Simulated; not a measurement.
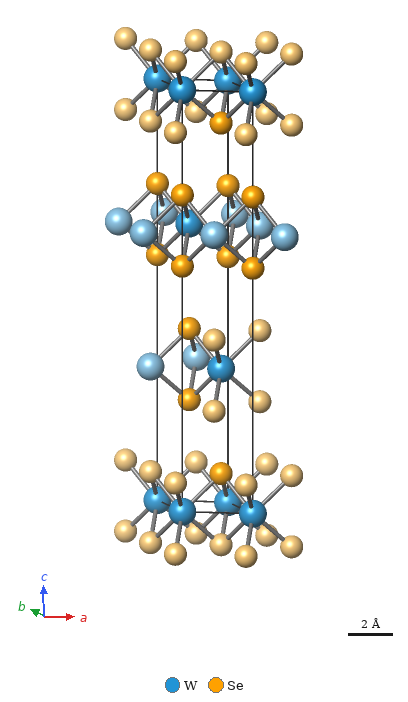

*The input geometry (ball-and-stick view of the cell 3 times as large as that of the calculation, set on its symmetry axes, seen at an oblique angle; neighbours outside the cell are drawn fainter).*

Near neighbours in the crystal (not all of them lie inside the picture): W has 6 Se at 2.53 Å; Se has 3 W at 2.53 Å.

GW calculation, with input and output: WSe₂

WSe₂ (R3m, 3 atoms in the cell), computed with G0W0 on PBE, plane waves, PAW, no spin polarisation.

The structure was built on a prototype by a generator. The geometry comes from this level: r2scan-rvv10. It belongs to a series of runs on one base structure; here: frequency model.

The program's output
```
Engine: dft, x86_64-unknown-linux-gnu
Pseudopotentials: kind: paw
Pseudopotential: W, paw, valence charge 14, recommended cutoff 420 eV (normal), W.paw
Pseudopotential: Se, paw, valence charge 16, recommended cutoff 420 eV (normal), Se.paw
Functional definition: PBE
  parameter kappa = 0.804
  parameter beta = 0.06672455060314922
  exchange = pbe_x(kappa = kappa, mu = beta*pi^2/3)
  correlation = pbe_c(beta = beta)
Crystal: 3 atoms, lattice volume = 62.134 Å³
Basis set: ecut = 420 eV, 1239 PW (Γ)
Bands: 28, of which v1, the nominal top of the filled ones, is band 23 counted from 1 (22 counted from 0)
Symmetry: 6 space group operations
Space group: R3m (ITA 160), of the structure as read, at distance tolerance 4.0e-5 Å
k-points: 13 of 64 (time reversal used)
Non-local potential: W, projectors of the file, l = 0: 3, l = 1: 2, l = 2: 2, l = 3: 1
Non-local potential: Se, projectors of the file, l = 0: 2, l = 1: 2, l = 2: 3, l = 3: 1
PAW form: soft (Blöchl's): semilocal exchange-correlation on the pseudo side does not see the compensation charge
PAW one-centre angular grid: W, 590 points (default); XC on 64 Gauss nodes
PAW one-centre angular grid: Se, 590 points (default); XC on 64 Gauss nodes
Initial density: superposition of atomic densities (neutral atoms: chi_scale 0, normalization atom), corrected by the library's trained network
Initial wavefunctions: pseudopotential atomic-orbital guess
Functional: x = pbe(κ = 0.804, μ = 0.2195149727645171), c = pbe(β = 0.06672455060314922)
SCF iter   1: F=—  HF=-21324.662268 eV  |F-HF|=—  |Δ(HF+E_count)|=         —  Δρ=4.45e-3  dr2=5.83e-3  ethr=1.77e-3  ⟨swp⟩=4.8  Hψ=1288  notcnv=0  defer=32
preconditioner: auto → Resta (q_TF=auto, 2.595 Å⁻¹)  ε∞=6.0  [insulator: Δε(μ)=1.381 eV  Ē_g=8.976 eV  n_scr=22 (ndim 8)  ℏωp=20.0 eV  f_vac=0.064  ε∞_Penn≈6.0]
SCF iter   2: F=—  HF=-21324.666183 eV  |F-HF|=—  |Δ(HF+E_count)|=   3.91e-3  Δρ=2.50e-3  dr2=1.06e-3  ethr=1.27e-5  ⟨swp⟩=2.1  Hψ=591  notcnv=0  defer=39
SCF iter   3: F=—  HF=-21324.668064 eV  |F-HF|=—  |Δ(HF+E_count)|=   1.88e-3  Δρ=8.76e-4  dr2=2.75e-4  ethr=2.31e-6  ⟨swp⟩=2.0  Hψ=481  notcnv=0  defer=39
SCF iter   4: F=—  HF=-21324.668313 eV  |F-HF|=—  |Δ(HF+E_count)|=   2.49e-4  Δρ=9.27e-5  dr2=5.66e-6  ethr=5.97e-7  ⟨swp⟩=2.0  Hψ=488  notcnv=0  defer=39
SCF iter   5: F=—  HF=-21324.668317 eV  |F-HF|=—  |Δ(HF+E_count)|=   4.35e-6  Δρ=4.09e-5  dr2=1.34e-6  ethr=1.23e-8  ⟨swp⟩=2.0  Hψ=637  notcnv=0  defer=14
SCF iter   6: F=—  HF=-21324.668319 eV  |F-HF|=—  |Δ(HF+E_count)|=   1.43e-6  Δρ=1.51e-5  dr2=3.00e-7  ethr=2.92e-9  ⟨swp⟩=2.0  Hψ=633  notcnv=0  defer=14
SCF iter   7: F=-21324.668319 eV  HF=-21324.668319 eV  |F-HF|=1.07e-8  |Δ(HF+E_count)|=   2.73e-7  Δρ=4.01e-6  dr2=2.21e-8  ethr=2.17e-10  ⟨swp⟩=9.3  Hψ=1201  notcnv=0
SCF 1 converged in 7 iterations: F = -21324.668319 eV  dr2 = 2.21e-8
  greatest PAW one-centre occupation: 1.000 electrons in one spin orbital (limit 2), on the Se atom at site 1 (counted from 0), in its partial waves of l = 2
```

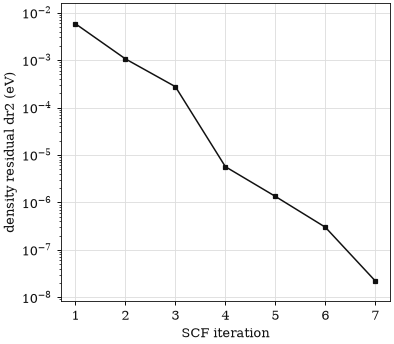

*Convergence of the self-consistent field: density residual dr2 against the SCF iteration.*

The residual falls at every step.

```
NSCF: frozen V_eff on 13 k-points
G₀W₀ screening: q 1/13
G₀W₀ screening: q 2/13 (q-point 5)
G₀W₀ screening: q 3/13 (q-point 2)
G₀W₀ screening: q 4/13
G₀W₀ screening: q 5/13 (q-point 6)
G₀W₀ screening: q 6/13 (q-point 9)
G₀W₀ screening: q 7/13 (q-point 10)
G₀W₀ screening: q 8/13 (q-point 11)
G₀W₀ screening: q 9/13 (q-point 12)
G₀W₀ screening: q 10/13 (q-point 3)
G₀W₀ screening: q 11/13 (q-point 7)
G₀W₀ screening: q 12/13 (q-point 8)
G₀W₀ screening: q 13/13
G₀W₀ self-energy: k 1/10
G₀W₀ self-energy: k 2/10
G₀W₀ self-energy: k 3/10
G₀W₀ self-energy: k 4/10
G₀W₀ self-energy: k 5/10
G₀W₀ self-energy: k 6/10
G₀W₀ self-energy: k 7/10
G₀W₀ self-energy: k 8/10
G₀W₀ self-energy: k 9/10
G₀W₀ self-energy: k 10/10
NSCF: frozen V_eff on 1 k-points
NSCF: frozen V_eff on 1 k-points
NSCF: frozen V_eff on 1 k-points
SCF converged after 7 iterations
Free energy (F): -21324.668319 eV
Harris-Foulkes:  -21324.668319 eV  (|F-HF|=1.07e-8)
Internal energy: -21324.668319 eV  (E = F + TS)
E sigma→0 (E₀):  -21324.668319 eV
Fermi energy:    12.579299 eV
--- Per-component energies (eV) ---
  E_band       = -859.036666
  E_kinetic    = 689.524268
  E_local      = -5894.232773  (includes V_loc(G=0)·N_el)
  E_nonlocal   = -1189.794325
  E_hartree    = 2830.106480
  E_xc         = -476.514537
  E_vxc        = -436.762943  (∫ρ·V_xc dr)
  E_paw        = -12385.579384  (= ΣΔE_a)
  E_vpaw       = 312.022701  (= ΣTr[D̂ρ^β])
  E_aug_tail   = -0.001249  (compensation charges beyond the density's cutoff)
  E_ewald      = -4898.176799
  E_smearing   = -0.000000  (= −TS)
  E_closure    = 0.000000  (closes the sum)
  Σ components = -21324.668319   (vs F -21324.668319, Δ=0.00e0)
--- Band table (eV; the first three rows and the last of 13) ---
  k-point 0: bands = ["-61.6613", "-35.2797", "-35.2797", "-35.2791", "-35.2791", "-35.2503", "-35.2503", "-35.2484", "-35.2484", "-35.2381", "-35.2349", "-25.9459", "-25.8260", "-25.8260", "-2.6593", "-1.1108", "5.5539", "9.8807", "9.8807", "10.9917", "10.9917", "11.3918", "11.5429", "15.1653", "15.1653", "15.4786", "15.4786", "16.9829"]
  k-point 1: bands = ["-61.6564", "-35.2796", "-35.2793", "-35.2775", "-35.2770", "-35.2509", "-35.2506", "-35.2494", "-35.2487", "-35.2371", "-35.2338", "-25.9399", "-25.9221", "-25.8525", "-1.7980", "-0.7471", "6.5886", "7.9441", "8.8323", "9.9268", "10.6611", "11.0247", "11.2822", "13.9662", "14.7732", "15.5169", "16.1029", "18.7845"]
  k-point 2: bands = ["-61.6515", "-35.2800", "-35.2789", "-35.2754", "-35.2750", "-35.2518", "-35.2509", "-35.2502", "-35.2489", "-35.2361", "-35.2327", "-26.0515", "-25.8982", "-25.8789", "-0.6283", "-0.2960", "5.8222", "7.1784", "7.8938", "9.1958", "10.3662", "11.1852", "11.3960", "14.7048", "14.9349", "16.0703", "16.4743", "16.8387"]
  k-point 12: bands = ["-61.6613", "-35.2797", "-35.2797", "-35.2791", "-35.2791", "-35.2504", "-35.2504", "-35.2483", "-35.2483", "-35.2380", "-35.2350", "-25.9459", "-25.8260", "-25.8260", "-2.4606", "-1.4494", "6.5091", "9.0987", "9.8646", "9.8646", "11.0219", "11.0219", "12.5793", "15.2646", "15.2646", "15.3450", "15.3450", "17.6485"]
--- G₀W₀: ω_p = 31.9502 eV, 64 q-points, 233 empty bands' worth ---
  eigenvalues of the whole cell's RPA ε∞ on this k-mesh (on a slab, of 1 + 4πα/V) = 6.2578, 11.9634, 11.9634; static W/v taken at q = 0 is 0.056509
  GN-PPA: 1913610/3492321 pairs with Re ω̃² < 0 across q-mesh
  bands read: the sum over 256 bands ends inside a degenerate multiplet in 1 slot, whose members it reads at an even weight; the widest, k=7: bands 256 to 257 (counted from 1) at 1/2 each
  gw.qp_kpoints: band_edges: 10 of 13 stored k-points solved, in 1 pass; an edge of the gap read off the rows below is read off those points alone
    valence top: of the k-points left out ik 11 came nearest to being solved in a further pass, in band 23 (counted from 1, as in the quasiparticle table): it holds the edge there only if its correction is more favourable than any solved in that band by at least 0.849 eV; those differ by 0.277 eV
    conduction bottom: of the k-points left out ik 10 came nearest to being solved in a further pass, in band 24 (counted from 1, as in the quasiparticle table): it holds the edge there only if its correction is more favourable than any solved in that band by at least 0.630 eV; those differ by 0.234 eV
    ik  band        ε_KS         Σx   Σc(E_QP)       V_xc       Z   E_QP_lin       E_QP  E_QP is
     0    22     11.3918   -18.0821     1.6773   -15.7989  0.8001    10.7841    10.7858  root
     0    23     11.5429   -18.0385     0.8147   -16.7966  0.7954    11.1151    11.1157  root
     0    24     15.1653   -13.7040    -4.1282   -18.0807  0.7994    15.4141    15.4138  root
     0    25     15.1653   -13.7040    -4.1282   -18.0807  0.7994    15.4141    15.4138  root
     1    22     11.0247   -18.2249     1.6926   -15.9474  0.7981    10.4383    10.4399  root
     1    23     11.2822   -18.7843     1.0878   -17.2854  0.7928    10.8705    10.8711  root
     1    24     13.9662   -13.2144    -3.8686   -17.2019  0.8016    14.0851    14.0850  root
     1    25     14.7732   -14.5899    -4.0847   -18.9061  0.7949    15.0049    15.0046  root
     2    22     11.1852   -17.6237     1.2455   -15.8606  0.7972    10.6665    10.6676  root
     2    23     11.3960   -18.5470     1.5845   -16.4062  0.7984    10.8384    10.8397  root
     2    24     14.7048   -16.3476    -4.6719   -21.3720  0.7888    15.0579    15.0573  root
     2    25     14.9349   -14.5937    -4.5543   -19.4025  0.7935    15.1898    15.1895  root
     3    22     10.7024   -17.9524     1.8019   -15.5329  0.7975    10.0830    10.0848  root
     3    23     11.3961   -18.9336     1.0558   -17.4770  0.7931    10.9948    10.9954  root
     3    24     14.1153   -13.4531    -3.9371   -17.5318  0.8008    14.2569    14.2568  root
     3    25     14.6355   -14.4459    -4.0331   -18.6969  0.7957    14.8536    14.8534  root
     4    22     10.3073   -18.6997     2.0659   -15.9970  0.7941     9.6684     9.6705  root
     4    23     11.7588   -18.7690     0.7452   -17.6424  0.7932    11.3769    11.3774  root
     4    24     14.3010   -14.2774    -3.9650   -18.4150  0.7980    14.4736    14.4735  root
     4    25     15.0262   -15.6639    -4.7925   -20.8042  0.7907    15.3747    15.3741  root
     5    22     10.3774   -19.0340     1.9920   -16.4372  0.7932     9.7708     9.7726  root
     5    23     11.7871   -18.7865     0.7324   -17.6737  0.7935    11.4062    11.4067  root
     5    24     14.0179   -13.8705    -3.8362   -17.8421  0.7996    14.1534    14.1533  root
     5    25     15.0204   -15.9453    -4.8296   -21.1358  0.7894    15.3819    15.3813  root
     7    22     11.0068   -20.1184     1.2619   -18.4281  0.7942    10.5777    10.5784  root
     7    23     12.3466   -19.0582     0.5998   -18.1106  0.7955    11.9984    11.9987  root
     7    24     15.2027   -13.7312    -4.1332   -18.1131  0.7990    15.4516    15.4513  root
     7    25     15.2027   -13.7312    -4.1332   -18.1131  0.7990    15.4516    15.4513  root
     8    22     10.6448   -19.5434     1.7041   -17.3381  0.7918    10.1424    10.1435  root
     8    23     11.3666   -18.7994     1.0378   -17.3607  0.7931    10.9650    10.9656  root
     8    24     14.4663   -13.8398    -4.0820   -18.1074  0.7993    14.6520    14.6518  root
     8    25     14.7227   -14.5517    -4.0590   -18.8378  0.7952    14.9501    14.9498  root
     9    22     11.2722   -17.7384     1.2473   -15.9784  0.7975    10.7584    10.7595  root
     9    23     11.2975   -18.4418     1.6261   -16.2482  0.7982    10.7285    10.7299  root
     9    24     14.6860   -16.3599    -4.6603   -21.3720  0.7888    15.0384    15.0378  root
     9    25     15.0513   -15.1814    -4.6520   -20.1219  0.7907    15.3402    15.3398  root
    12    22     11.0219   -20.1339     1.2436   -18.4656  0.7943    10.5964    10.5972  root
    12    23     12.5793   -19.4132     0.3941   -18.7286  0.7945    12.2886    12.2889  root
    12    24     15.2646   -13.7349    -4.1556   -18.1427  0.7989    15.5170    15.5166  root
    12    25     15.2646   -13.7349    -4.1556   -18.1427  0.7989    15.5170    15.5166  root
```

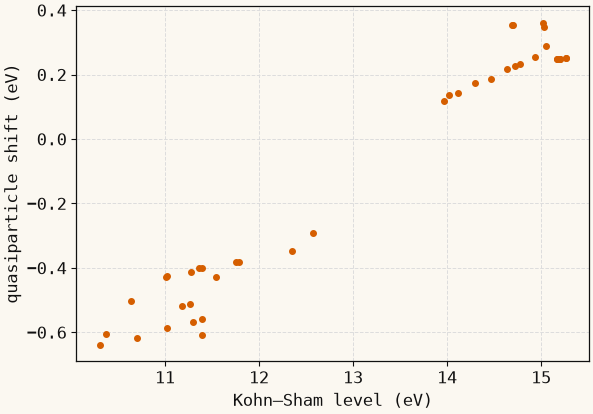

*Quasiparticle corrections (linearised) against the Kohn–Sham levels, for the bands and k-points computed.*

On this mesh the gap goes from 1.39 to 1.80 eV.

The run was set up as follows.

Input file
```yaml
crystal:
  lattice:
    - [1.651073955, 0.9532479924, 6.5796479589]
    - [-1.651073955, 0.9532479924, 6.5796479589]
    - [0.0, -1.9064959847, 6.5796479589]
  atoms:
    - { symbol: W, position: [-1.83143e-05, -1.83143e-05, -1.83143e-05] }
    - { symbol: Se, position: [0.4176504314, 0.4176504314, 0.4176504314] }
    - { symbol: Se, position: [0.2490345495, 0.2490345495, 0.2490345495] }
kpoints:
  mp_grid: { grid: [4, 4, 4] }
hamiltonian:
  xc: pbe
scf:
  occupations: { method: fixed }
gw:
  n_empty_bands: 233
  ecut_chi: 140
  qp_bands: [v2, c2]
  qp_kpoints: band_edges
  screening: { model: godby_needs }
```

Run as:
```bash
dft run input.yaml --threads 2 --pin off --max-ram 3686MiB --backend cpu --events-out ev --progress --plain --runs-dir out
```

Results in brief

- outcome: converged
- space group (tolerance 0.01 Å): R3m (160)
- electrons treated: 46
- free energy: −21324.6683 eV
- Fermi energy: 12.579 eV
- gap on the k-point mesh: 1.39 eV
- quasiparticle gap on the mesh: 1.80 eV
- hardware: 2 threads of Intel Xeon (Granite Rapids), 64 GiB of memory available, shared host
- wall time: 98 s (CPU time 3.2 min)
- peak memory: 0.82 GiB

Notes

The GW levels are not extrapolated in basis or mesh. Spin–orbit coupling is left out, which matters for W.
